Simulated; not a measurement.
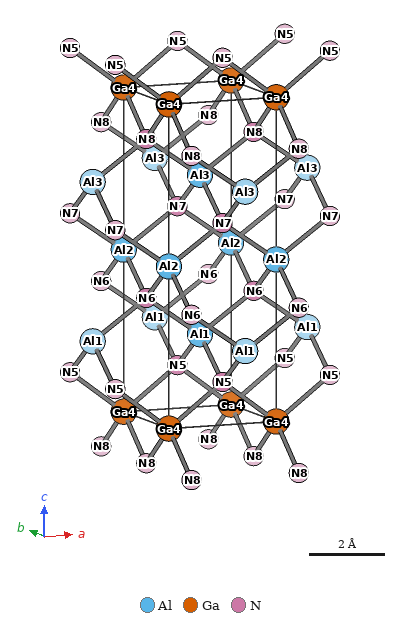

The starting structure (ball-and-stick view of the cell of the calculation, seen slightly off an axis; neighbours outside the cell are drawn fainter; atoms are numbered from 1 in the order of the input). An atom can appear more than once, as a periodic image.

# Run report: Al₃GaN₄, geometry relaxation

System: Al₃GaN₄ (8 atoms in the cell).
Method: DFT PBE, scalar-relativistic, plane waves, PAW, no spin polarisation.

The structure was made by a generator, so it may or may not be a known phase. Figures and captions count atoms from 1; the log counts them from 0 in places.

The input
```yaml
crystal:
  lattice:
    - [3.142012, 0.0, 0.0]
    - [0.0, 3.142012, 0.0]
    - [0.0, 0.0, 8.8599901]
  atoms:
    - { symbol: Al, position: [0.5, 0.5, 0.254172] }
    - { symbol: Al, position: [0.0, 0.0, 0.5] }
    - { symbol: Al, position: [0.5, 0.5, 0.745828] }
    - { symbol: Ga, position: [0.0, 0.0, 0.0] }
    - { symbol: "N", position: [0.5, 0.0, 0.132789] }
    - { symbol: "N", position: [0.0, 0.5, 0.376974] }
    - { symbol: "N", position: [0.5, 0.0, 0.623026] }
    - { symbol: "N", position: [0.0, 0.5, 0.867211] }
basis:
  ecutwfc: 420
kpoints:
  mp_grid: { grid: [8, 8, 4] }
hamiltonian:
  xc: pbe
scf:
  occupations: { method: gaussian, width: 0.02 }
output:
  forces: true
  stress: true
  eigenvalues: true
  write_density: true
  write_potential: true
  elf: true
  volumetric_format: npy
relax:
  adjacent_minimum: "off"
  f_tol: 0.01
  max_steps: 80
  cell: { stress_tol: 0.05 }
```

Hardware: 4 threads of AMD EPYC (Zen 5), 32 GiB of memory available, shared host.

Command:
```bash
dft run input.yaml --threads 4 --pin off --max-ram 8192MiB --backend cpu --events-out ev --progress --plain --runs-dir out
```

What the program printed
```
Engine: dft, x86_64-unknown-linux-gnu
Pseudopotentials: kind: paw
Pseudopotential: Al, paw, valence charge 3, recommended cutoff 420 eV (normal), Al.paw
Pseudopotential: Ga, paw, valence charge 13, recommended cutoff 420 eV (normal), Ga.paw
Pseudopotential: N, paw, valence charge 5, recommended cutoff 420 eV (normal), N.paw
Functional definition: PBE
  parameter kappa = 0.804
  parameter beta = 0.06672455060314922
  exchange = pbe_x(kappa = kappa, mu = beta*pi^2/3)
  correlation = pbe_c(beta = beta)
Crystal: 8 atoms, lattice volume = 87.468 Å³
Basis set: ecut = 420 eV, 1717 PW (Γ), exchange–correlation on 48×48×120 points (8 copies of the dense FFT grid, shifted against one another)
Bands: 29, of which v1, the nominal top of the filled ones, is band 21 counted from 1 (20 counted from 0)
Symmetry: 8 space group operations
Space group: P-4m2 (ITA 115), of the structure as read, at distance tolerance 4.4e-5 Å
k-points: 45 of 256 (time reversal used)
Non-local potential: Al, projectors of the file, l = 0: 2, l = 1: 2, l = 2: 1
Non-local potential: Ga, projectors of the file, l = 0: 2, l = 1: 2, l = 2: 3, l = 3: 1
Non-local potential: N, projectors of the file, l = 0: 2, l = 1: 2, l = 2: 1
PAW form: soft (Blöchl's): semilocal exchange-correlation on the pseudo side does not see the compensation charge
PAW one-centre angular grid: Al, 110 points (default); XC on 64 Gauss nodes
PAW one-centre angular grid: Ga, 590 points (default); XC on 64 Gauss nodes
PAW one-centre angular grid: N, 110 points (default); XC on 64 Gauss nodes
Initial density: superposition of atomic densities (neutral atoms: chi_scale 0, normalization atom), corrected by the library's trained network
Initial wavefunctions: pseudopotential atomic-orbital guess
Functional: x = pbe(κ = 0.804, μ = 0.2195149727645171), c = pbe(β = 0.06672455060314922)
SCF iter   1: F=—  HF=-6940.521967 eV  |F-HF|=—  |Δ(HF+E_count)|=         —  Δρ=1.30e-3  dr2=5.11e-3  ethr=1.77e-3  ⟨swp⟩=7.1  Hψ=6394  notcnv=0
preconditioner: auto → Resta (q_TF=auto, 2.414 Å⁻¹)  ε∞=4.1  [insulator: Δε(μ)=3.217 eV  Ē_g=14.592 eV  σ=0.020 eV  W_gap=1.00  n_scr=18 (ndim 8)  ℏωp=25.7 eV  f_vac=0.000  D(μ)=0.00/eV (n_scr^D=0)  ε∞_Penn≈4.1]
SCF iter   2: F=—  HF=-6940.521590 eV  |F-HF|=—  |Δ(HF+E_count)|=   3.77e-4  Δρ=7.23e-4  dr2=1.80e-3  ethr=1.22e-5  ⟨swp⟩=2.0  Hψ=2249  notcnv=0  defer=67
SCF iter   3: F=—  HF=-6940.521285 eV  |F-HF|=—  |Δ(HF+E_count)|=   3.05e-4  Δρ=2.66e-4  dr2=9.04e-5  ethr=4.28e-6  ⟨swp⟩=2.3  Hψ=1804  notcnv=0  defer=67
SCF iter   4: F=—  HF=-6940.521236 eV  |F-HF|=—  |Δ(HF+E_count)|=   4.92e-5  Δρ=1.26e-4  dr2=8.75e-6  ethr=2.15e-7  ⟨swp⟩=2.0  Hψ=2073  notcnv=0  defer=67
SCF iter   5: F=—  HF=-6940.521228 eV  |F-HF|=—  |Δ(HF+E_count)|=   7.38e-6  Δρ=4.12e-5  dr2=8.14e-7  ethr=2.08e-8  ⟨swp⟩=2.0  Hψ=2067  notcnv=0  defer=67
SCF iter   6: F=-6940.521229 eV  HF=-6940.521229 eV  |F-HF|=1.80e-8  |Δ(HF+E_count)|=   5.91e-7  Δρ=8.51e-6  dr2=4.96e-8  ethr=2.38e-10  ⟨swp⟩=12.6  Hψ=9019  notcnv=0
SCF 1 converged in 6 iterations: F = -6940.521229 eV  dr2 = 4.96e-8
  greatest PAW one-centre occupation: 0.995 electrons in one spin orbital (limit 2), on the Ga atom at site 3 (counted from 0), in its partial waves of l = 2
relax step   1: F+E_penalty+E_count = -6940.52122905 eV  Δ(F+E_penalty+E_count) = +0.000e0 eV  max|allowed force component| = 2.527e-3 eV/Å  Δτ_max = 0.0000 Å  P = +0.003 GPa  Ω = 87.468 Å³  (6 SCF iters, dr2 threshold 1.00e-7 eV, accepted)
Initial density: handed on by an earlier stage of this run
Initial wavefunctions: pseudopotential atomic-orbital guess (no wavefunctions were taken with the density)
iter 1 solved again at ethr=3.92e-8 eV; its pass at ethr=3.10e-3 eV (dr2=1.65e-5 eV) is discarded
SCF iter   1: F=—  HF=-6940.521249 eV  |F-HF|=—  |Δ(HF+E_count)|=         —  Δρ=8.62e-6  dr2=4.59e-8  ethr=3.92e-8  ⟨swp⟩=3.2  Hψ=10200  notcnv=0
preconditioner: auto → Resta (q_TF=auto, 2.414 Å⁻¹)  ε∞=4.1  [insulator: Δε(μ)=3.208 eV  Ē_g=14.581 eV  σ=0.020 eV  W_gap=1.00  n_scr=18 (ndim 8)  ℏωp=25.7 eV  f_vac=0.000  D(μ)=0.00/eV (n_scr^D=0)  ε∞_Penn≈4.1]
SCF iter   2: F=—  HF=-6940.521229 eV  |F-HF|=—  |Δ(HF+E_count)|=   2.04e-5  Δρ=5.18e-6  dr2=1.98e-8  ethr=1.09e-10  ⟨swp⟩=2.0  Hψ=2248  notcnv=0
SCF iter   3: F=—  HF=-6940.521229 eV  |F-HF|=—  |Δ(HF+E_count)|=   1.10e-8  Δρ=1.29e-6  dr2=7.14e-10  ethr=4.72e-11  ⟨swp⟩=2.0  Hψ=1839  notcnv=0
SCF iter   4: F=—  HF=-6940.521229 eV  |F-HF|=—  |Δ(HF+E_count)|=  4.89e-10  Δρ=5.79e-7  dr2=1.41e-10  ethr=1.70e-12  ⟨swp⟩=2.8  Hψ=2271  notcnv=0
iter 5 did not close the SCF: its close was put off for the readings that it lacked (scf_convergence_deferred on its scf_iter line)
SCF iter   5: F=-6940.521229 eV  HF=-6940.521229 eV  |F-HF|=1.82e-12  |Δ(HF+E_count)|=  1.03e-10  Δρ=2.17e-7  dr2=2.30e-11  ethr=1.00e-12  ⟨swp⟩=1.0  Hψ=1305  notcnv=0
SCF iter   6: F=-6940.521229 eV  HF=-6940.521229 eV  |F-HF|=1.82e-12  |Δ(HF+E_count)|=  8.19e-12  Δρ=8.35e-8  dr2=3.63e-12  ethr=1.00e-12  ⟨swp⟩=4.2  Hψ=5602  notcnv=0
SCF 2 converged in 6 iterations: F = -6940.521229 eV  dr2 = 3.63e-12
relax step   2: F+E_penalty+E_count = -6940.52122906 eV  Δ(F+E_penalty+E_count) = -1.239e-8 eV  max|allowed force component| = 2.466e-3 eV/Å  Δτ_max = 0.0000 Å  P = +0.003 GPa  Ω = 87.468 Å³  stress off target by 1.48e-2 GPa  SCF on the basis re-selected at this cell (its energy is not comparable with the rows above)  (6 SCF iters)
```

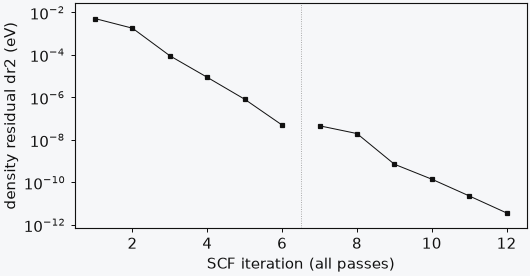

Convergence of the self-consistent field: density residual dr2 against the SCF iteration. The dotted lines part the SCF passes of the relaxation: geometry steps, rejected trials and re-solves on a re-selected basis. The passes take 6 and 6 iterations.

```
basis re-selected at this cell: Δ(F+E_penalty+E_count) = -1.239e-8 eV, ΔP = +0.000 GPa vs the last step (what re-selecting the basis moved, of the pressure what is left beyond the Pulay correction that the steps carried, after the strain that the cell walked since its last selection, with what the two solves' SCF thresholds leave and, on support functions, any second-order correction that the steps lacked; it is no measure of the basis error at this ecutwfc). This SCF's stress stands 1.48e-2 GPa from its target on what of the cell is left free (relax.cell.stress_tol is 5.00e-2 GPa) and its largest allowed force component is 2.47e-3 eV/Å (relax.f_tol is 1.00e-2 eV/Å): within both
SCF converged after 6 iterations
Free energy (F): -6940.521229 eV
Harris-Foulkes:  -6940.521229 eV  (|F-HF|=1.82e-12)
Internal energy: -6940.521229 eV  (E = F + TS)
E sigma→0 (E₀):  -6940.521229 eV
Fermi energy:    9.072944 eV
--- Per-component energies (eV) ---
  E_band       = 17.392852
  E_kinetic    = 721.326050
  E_local      = -3521.800497  (includes V_loc(G=0)·N_el)
  E_nonlocal   = 640.113852
  E_hartree    = 1570.435504
  E_xc         = -433.050114
  E_vxc        = -456.385071  (∫ρ·V_xc dr)
  E_paw        = -3905.371758  (= ΣΔE_a)
  E_vpaw       = -506.732873  (= ΣTr[D̂ρ^β])
  E_aug_tail   = 0.000344  (compensation charges beyond the density's cutoff)
  E_ewald      = -2012.174609
  E_smearing   = -0.000000  (= −TS)
  E_closure    = -0.000000  (closes the sum)
  Σ components = -6940.521229   (vs F -6940.521229, Δ=0.00e0)
--- Forces (eV/Å), atoms counted from 1 ---
  atom   1  Al     0.00000000     0.00000000     0.00039649
  atom   2  Al     0.00000000     0.00000000     0.00000000
  atom   3  Al     0.00000000     0.00000000    -0.00039649
  atom   4  Ga     0.00000000     0.00000000     0.00000000
  atom   5  N     -0.00000000     0.00000000     0.00246609
  atom   6  N      0.00000000     0.00000000    -0.00121555
  atom   7  N     -0.00000000     0.00000000     0.00121555
  atom   8  N      0.00000000     0.00000000    -0.00246609
  max |Σ_I F_I| component: 1.36e-18 eV/Å
--- Stress (GPa, compression-positive) ---
       -0.002377       0.000000       0.000000
        0.000000      -0.002377       0.000000
       -0.000000       0.000000       0.014776
  P = ⅓ Tr σ = 0.0033 GPa (0.033 kbar)
--- Band table (eV; the first three rows and the last of 45) ---
  k-point 0: bands = ["-7.6651", "-6.9169", "-6.5724", "-5.7607", "-5.4077", "-5.4077", "-5.3441", "-5.2245", "-4.3975", "2.2484", "4.1193", "4.6881", "5.4034", "5.4034", "6.1778", "6.1778", "6.4086", "6.4086", "7.3427", "7.4691", "7.4691", "10.6767", "10.8409", "12.9341", "13.0284", "15.2264", "16.4507", "16.9708", "18.5696"]
  k-point 1: bands = ["-7.5983", "-7.1160", "-6.4794", "-5.6539", "-5.4077", "-5.4077", "-5.3326", "-5.2245", "-4.4893", "2.3888", "3.6237", "5.2837", "5.4623", "5.4623", "5.9295", "5.9295", "6.6709", "6.6709", "6.9775", "7.3942", "7.3942", "10.9540", "11.1482", "12.3861", "12.8524", "15.3718", "16.1956", "17.3498", "18.7252"]
  k-point 2: bands = ["-7.4418", "-7.3584", "-6.4327", "-5.5437", "-5.4077", "-5.4077", "-5.3036", "-5.2245", "-4.6019", "2.6102", "3.2294", "5.5881", "5.5881", "5.7086", "5.7086", "5.9722", "6.3569", "6.8764", "6.8764", "7.2809", "7.2809", "11.4185", "11.6968", "11.7261", "12.3718", "15.5972", "15.8789", "18.1037", "18.1593"]
  k-point 44: bands = ["-6.4012", "-6.4012", "-5.4199", "-5.2563", "-5.2447", "-4.9964", "-4.9964", "-3.9005", "-3.9005", "2.0202", "2.6757", "2.7000", "3.0247", "4.7692", "4.7714", "4.7929", "4.8468", "4.8468", "5.0556", "5.0556", "5.0746", "11.7900", "11.7900", "12.1611", "12.1611", "14.8370", "16.7698", "16.8489", "17.0645"]
--- Relaxed structure (1 steps of the walk, 1 accepted, 1 SCFs on fresh bases) ---
  F+E_penalty+E_count = -6940.52122906 eV   max|allowed force component| = 2.466e-3 eV/Å   (the final SCF, on the basis selected at the relaxed cell)
  cell:  # Å, volume = 87.4679 Å³
    - [3.142012, 0.0, 0.0]
    - [0.0, 3.142012, 0.0]
    - [0.0, 0.0, 8.8599901]
  atoms:
    - { symbol: Al, position: [0.5000000000000001, 0.5000000000000001, 0.254172] }
    - { symbol: Al, position: [0.0, 0.0, 0.5000000000000001] }
    - { symbol: Al, position: [0.5000000000000001, 0.5000000000000001, 0.745828] }
    - { symbol: Ga, position: [0.0, 0.0, 0.0] }
    - { symbol: N, position: [0.5000000000000001, 0.0, 0.132789] }
    - { symbol: N, position: [0.0, 0.5000000000000001, 0.37697400000000003] }
    - { symbol: N, position: [0.5000000000000001, 0.0, 0.623026] }
    - { symbol: N, position: [0.0, 0.5000000000000001, 0.8672110000000001] }
```

Trajectory as extended XYZ (Å, eV, eV/Å), 2 frames, from step=1 to step=2
```
8
Lattice="3.1420 0.0000 0.0000 0.0000 3.1420 0.0000 0.0000 0.0000 8.8600" Properties=species:S:1:pos:R:3:forces:R:3 step=1 energy=-6940.52123 pressure_GPa=0.00
Al    1.5710    1.5710    2.2520    0.0000   0.0000   0.0003
Al    0.0000    0.0000    4.4300    0.0000   0.0000   0.0000
Al    1.5710    1.5710    6.6080    0.0000   0.0000  -0.0003
Ga    0.0000    0.0000    0.0000    0.0000   0.0000   0.0000
N     1.5710    0.0000    1.1765    0.0000   0.0000   0.0025
N     0.0000    1.5710    3.3400    0.0000   0.0000  -0.0012
N     1.5710    0.0000    5.5200    0.0000   0.0000   0.0012
N     0.0000    1.5710    7.6835    0.0000   0.0000  -0.0025
8
Lattice="3.1420 0.0000 0.0000 0.0000 3.1420 0.0000 0.0000 0.0000 8.8600" Properties=species:S:1:pos:R:3:forces:R:3 step=2 energy=-6940.52123 pressure_GPa=0.00
Al    1.5710    1.5710    2.2520    0.0000   0.0000   0.0004
Al    0.0000    0.0000    4.4300    0.0000   0.0000   0.0000
Al    1.5710    1.5710    6.6080    0.0000   0.0000  -0.0004
Ga    0.0000    0.0000    0.0000    0.0000   0.0000   0.0000
N     1.5710    0.0000    1.1765    0.0000   0.0000   0.0025
N     0.0000    1.5710    3.3400    0.0000   0.0000  -0.0012
N     1.5710    0.0000    5.5200    0.0000   0.0000   0.0012
N     0.0000    1.5710    7.6835    0.0000   0.0000  -0.0025
```

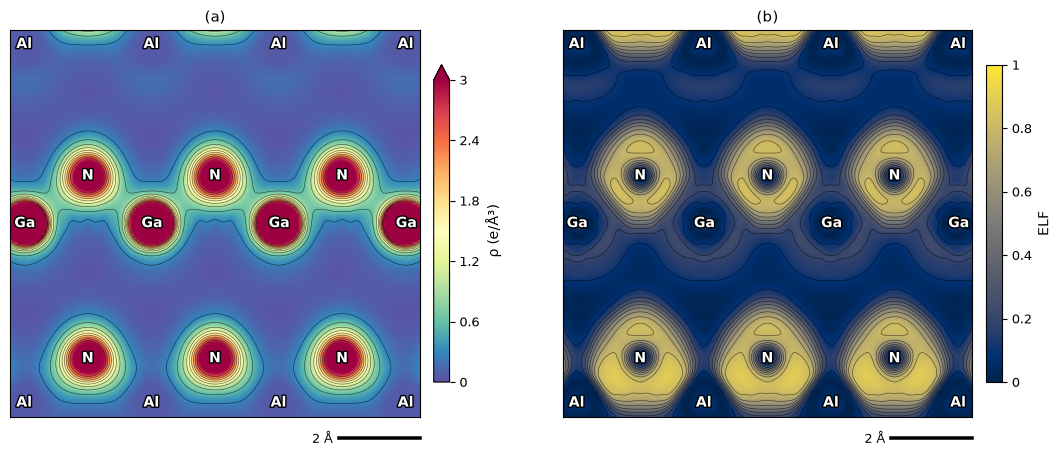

(a) valence electron density; (b) electron localisation function on the (010) plane of the conventional cell. Atoms in the plane: Al, Ga and N. Al–N (1.91 Å): the density is about 0.66 e/Å³ at the midpoint; the ELF is about 0.85 at the midpoint. Ga–N (1.96 Å): ρ at the midpoint is about 0.72 e/Å³; the ELF is about 0.45 at the midpoint. Away from the nuclei the density in this plane falls to 0.04 e/Å³ at its lowest. The fields are those of the smooth PAW valence density.

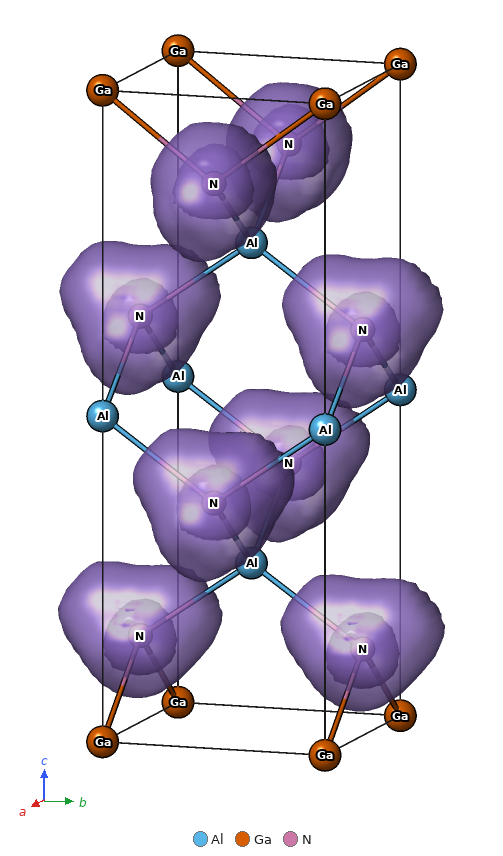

Isosurface of the electron localisation function at 0.75 (purple), seen slightly off an axis. Core shells and regions of very low density are left out. Sticks mark near contacts. The outline is the cell set on symmetry axes. Values along some short contacts: Al–N (1.90 Å): the ELF peaks at about 0.90 between the atoms, which marks a polar covalent bond. Ga–N (1.96 Å): the ELF is about 0.45 at the midpoint.

Results in brief

```csv
quantity,value
outcome,converged
space group (tolerance 0.01 Å),P-4m2 (115)
electrons treated,42
free energy,−6940.5212 eV
Fermi energy,9.073 eV
gap on the k-point mesh,3.21 eV
pressure,0.00 GPa
final volume,87.47 Å³
largest force (length of the vector) at the end,0.002 eV/Å
final cell,"a = 3.142 Å, b = 3.142 Å, c = 8.860 Å, α = 90.00°, β = 90.00°, γ = 90.00°"
wall time,2.3 s (CPU time 8.3 s)
peak memory,0.5 GiB
```
